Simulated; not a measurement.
AlCuCl4: band-structure calculation (part 2 of 2)

AlCuCl4 (Cmmm, 6 atoms in the cell); DFT, r2SCAN+rVV10, plane waves, PAW, no spin polarisation; cutoff 500 eV, 6×6×8 k-mesh, Fermi–Dirac smearing of 0.03 eV. The structure was built on a prototype by a generator; it need not be a known phase. The geometry comes from this level: r2scan-rvv10.

Geometry of the input (Å; fractional positions):
```
4.4420  -3.9027  0.0000
4.4420  3.9027  0.0000
0.0000  0.0000  3.4872
Al 0.5000  0.5000  0.5000
Cu 0.0000  0.0000  0.0000
Cl 0.6799  0.6799  0.0000
Cl 0.7938  0.2062  0.5000
Cl 0.2062  0.7938  0.5000
Cl 0.3201  0.3201  0.0000
```

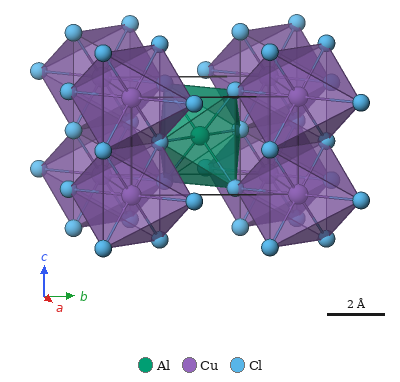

*The structure as given in the input (polyhedral view of the cell of the calculation, seen slightly off an axis; polyhedra are completed across the faces of the cell).*

### File bands.tsv, continued
```
0.000000	-115.535193	-71.453727	-71.451881	-71.382818	-19.247959	-18.124979	-17.935592	-17.769164	-9.496126	-7.152197	-6.769642	-6.484515	-6.388014	-6.182275	-5.404592	-5.266518	-4.348085	-4.161043	-4.149556	-3.734414	-2.373342	-2.138857	-1.842827	-1.824738	-0.989523	0.841756	2.829946	3.264610	4.695599	4.757054
0.707255	-115.535188	-71.453726	-71.451879	-71.382818	-18.998579	-18.194152	-18.044437	-17.970323	-8.770776	-7.196632	-7.067208	-5.988674	-5.976222	-5.588380	-5.424117	-5.318421	-5.198060	-4.864387	-4.591436	-4.475667	-2.364924	-2.132575	-2.038879	-1.753197	-1.000562	1.912919	3.643123	3.712302	5.264293	5.470532
0.799055	-115.535187	-71.453726	-71.451879	-71.382817	-18.997591	-18.191987	-18.136227	-17.876651	-8.746512	-7.545373	-6.719000	-6.081476	-6.011909	-5.477648	-5.381807	-5.316785	-5.250440	-4.873540	-4.614043	-4.426696	-2.357531	-2.132797	-2.032438	-1.760302	-0.991705	1.948192	3.523345	3.717619	5.292197	5.486367
1.740507	-115.535187	-71.453726	-71.451879	-71.382817	-18.997591	-18.191987	-18.136227	-17.876651	-8.746512	-7.545373	-6.719000	-6.081476	-6.011909	-5.477648	-5.381807	-5.316785	-5.250440	-4.873540	-4.614043	-4.426696	-2.357531	-2.132797	-2.032438	-1.760302	-0.991705	1.948192	3.523345	3.717619	5.292197	5.486367
2.889516	-115.535160	-71.453666	-71.452978	-71.382693	-18.313034	-18.008976	-17.776954	-17.691719	-9.424429	-7.651517	-7.529010	-7.183895	-6.823825	-6.606389	-6.523643	-5.337972	-5.204732	-5.120629	-4.988651	-4.622361	-2.118949	-2.077424	-1.866586	-1.826908	-1.230527	1.701832	3.543642	5.626144	6.040137	6.236369
3.602704	-115.535163	-71.453666	-71.452978	-71.382694	-18.259347	-17.967374	-17.828264	-17.721844	-9.657995	-8.300704	-8.044770	-7.268900	-6.721028	-6.144062	-5.882040	-5.318344	-4.808154	-4.612786	-4.507176	-4.445783	-2.182994	-2.041102	-1.969363	-1.740627	-1.225642	1.250849	2.303590	4.741578	4.893883	4.909739
4.544155	-115.535163	-71.453666	-71.452978	-71.382694	-18.259347	-17.967374	-17.828264	-17.721844	-9.657995	-8.300704	-8.044770	-7.268900	-6.721028	-6.144062	-5.882040	-5.318344	-4.808154	-4.612786	-4.507176	-4.445783	-2.182994	-2.041102	-1.969363	-1.740627	-1.225642	1.250849	2.303590	4.741578	4.893883	4.909739
4.635956	-115.535161	-71.453666	-71.452978	-71.382693	-18.257579	-17.973081	-17.829923	-17.714705	-9.688557	-8.311809	-8.056521	-7.266956	-6.579247	-6.163843	-5.982712	-5.314809	-4.695607	-4.603775	-4.595417	-4.412014	-2.184046	-2.040580	-1.963852	-1.737818	-1.220357	1.178391	2.293565	4.683101	4.875507	4.892509
5.684116	-115.535191	-71.453726	-71.451880	-71.382818	-19.052558	-18.403358	-18.060717	-17.617214	-8.662638	-8.485215	-6.265712	-6.164916	-5.892619	-5.551236	-5.546104	-5.325381	-5.075956	-4.738073	-4.457896	-4.080022	-2.312580	-2.143691	-1.853355	-1.716821	-0.924024	2.060981	2.951094	3.566649	4.270250	5.037579
```

### File rho_z.tsv
```
# z_ang	rho[e/angstrom^3]
# format = dft-planar-average/11
# lattice	4.441953890	-3.902657408	0.000000000
# lattice	4.441953890	3.902657408	0.000000000
# lattice	0.000000000	0.000000000	3.487245056
# sites	6
# site	13	4.441953890	0.000000000	1.743622528
# site	29	0.000000000	0.000000000	0.000000000
# site	17	6.040457099	0.000000000	0.000000000
# site	17	4.441953890	-2.293231448	1.743622528
# site	17	4.441953890	2.293231448	1.743622528
# site	17	2.843450681	0.000000000	0.000000000
0.000000	1.053106e0
0.116242	9.729961e-1
0.232483	7.853083e-1
0.348725	5.875116e-1
0.464966	4.346837e-1
0.581208	3.313075e-1
0.697449	2.664258e-1
0.813691	2.324127e-1
0.929932	2.240158e-1
1.046174	2.351745e-1
1.162415	2.584423e-1
1.278657	2.836632e-1
1.394898	3.009248e-1
1.511140	3.067299e-1
1.627381	3.052360e-1
1.743623	3.035883e-1
1.859864	3.052360e-1
1.976106	3.067299e-1
2.092347	3.009248e-1
2.208589	2.836632e-1
2.324830	2.584423e-1
2.441072	2.351745e-1
2.557313	2.240158e-1
2.673555	2.324127e-1
2.789796	2.664258e-1
2.906038	3.313075e-1
3.022279	4.346837e-1
3.138521	5.875116e-1
3.254762	7.853083e-1
3.371004	9.729961e-1
```

### File v_z.tsv
```
# z_ang	v_es[eV]	v_tot[eV]
# format = dft-planar-average/11
# xc	r2scan
# density_cutoff_ev	2500
# datasets	Al=:simpson_from_first_knot:soft:shift=0	Cu=:simpson_from_first_knot:soft:shift=0	Cl=:simpson_from_first_knot:soft:shift=0
# lattice	4.441953890	-3.902657408	0.000000000
# lattice	4.441953890	3.902657408	0.000000000
# lattice	0.000000000	0.000000000	3.487245056
# sites	6
# site	13	4.441953890	0.000000000	1.743622528
# site	29	0.000000000	0.000000000	0.000000000
# site	17	6.040457099	0.000000000	0.000000000
# site	17	4.441953890	-2.293231448	1.743622528
# site	17	4.441953890	2.293231448	1.743622528
# site	17	2.843450681	0.000000000	0.000000000
0.000000	3.210480e-1	-1.051574e1
0.116242	5.211100e-1	-1.029014e1
0.232483	1.106824e0	-9.474167e0
0.348725	2.043185e0	-8.178153e0
0.464966	3.252373e0	-6.637932e0
0.581208	4.574549e0	-5.043982e0
0.697449	5.732551e0	-3.674868e0
0.813691	6.401669e0	-2.863523e0
0.929932	6.345901e0	-2.876445e0
1.046174	5.632521e0	-3.594409e0
1.162415	4.579471e0	-4.716679e0
1.278657	3.478372e0	-5.952431e0
1.394898	2.519938e0	-7.075329e0
1.511140	1.790921e0	-8.055192e0
1.627381	1.332941e0	-8.715206e0
1.743623	1.175095e0	-8.902626e0
1.859864	1.332941e0	-8.715206e0
1.976106	1.790921e0	-8.055192e0
2.092347	2.519938e0	-7.075329e0
2.208589	3.478372e0	-5.952431e0
2.324830	4.579471e0	-4.716679e0
2.441072	5.632521e0	-3.594409e0
2.557313	6.345901e0	-2.876445e0
2.673555	6.401669e0	-2.863523e0
2.789796	5.732551e0	-3.674868e0
2.906038	4.574549e0	-5.043982e0
3.022279	3.252373e0	-6.637932e0
3.138521	2.043185e0	-8.178153e0
3.254762	1.106824e0	-9.474167e0
3.371004	5.211100e-1	-1.029014e1
```

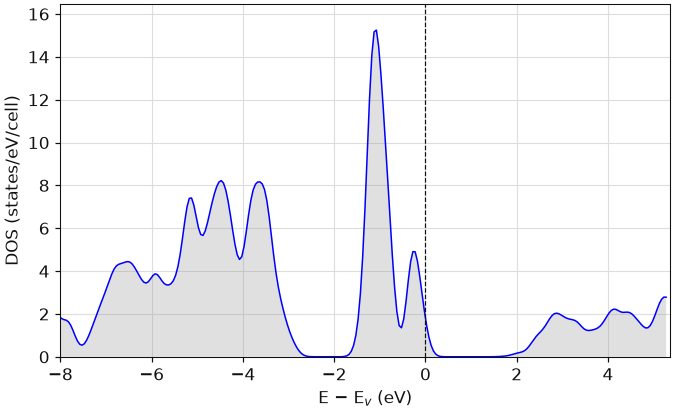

*Density of states (the curve is built from the levels of the k mesh with Gaussians 0.3 eV wide, which also blur the band edges), with energies from the valence-band top.*

There is a gap of 1.77 eV on the k-point mesh. Small ripples come from the finite k-point mesh.

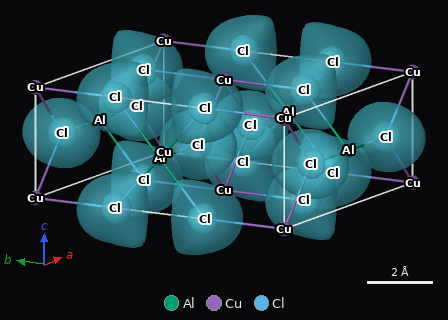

*Isosurface of the electron localisation function at 0.75 (cyan), seen at an oblique angle. Only the valence region is drawn (cores and ρ < 0.01 e/Å³ removed). Sticks mark near contacts. The outline is the cell set on symmetry axes.*

Profiles from the grid: Al–Cl (2.29 Å): the ELF is about 0.85 at the midpoint. Cu–Cl (2.37 Å): the ELF is about 0.30 at the midpoint. The fields are those of the smooth PAW valence density.

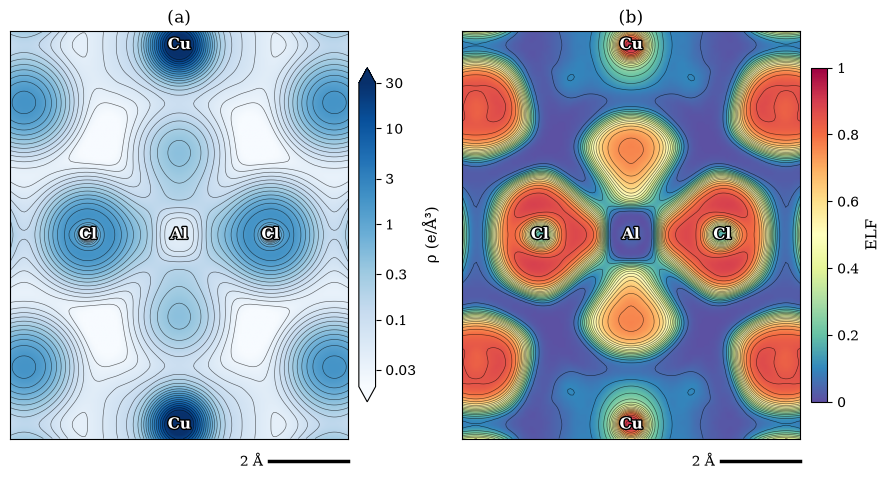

*(a) valence charge density (pseudo); (b) electron localisation function on the (011) plane of the conventional cell.*

Al–Cl (2.29 Å): ρ at the midpoint is about 0.54 e/Å³; the ELF is about 0.85 at the midpoint. Away from the nuclei the density in this plane falls to 0.01 e/Å³ at its lowest. The strong features right at Cu lie inside the PAW spheres (semicore, d or f shells) and say nothing about bonding.

### Summary

- outcome: converged
- space group (tolerance 0.01 Å): Cmmm (65)
- electrons treated: 50
- free energy: −11509.4306 eV
- Fermi energy: 7.052 eV
- gap on the k-point mesh: 1.77 eV
- pressure: 0.02 GPa
- largest force (length of the vector): 0.004 eV/Å
- hardware: 2 threads of Arm Neoverse V1, 24 GiB of memory available, shared host
- wall time: 34 s (CPU time 68 s)
- peak memory: 0.86 GiB
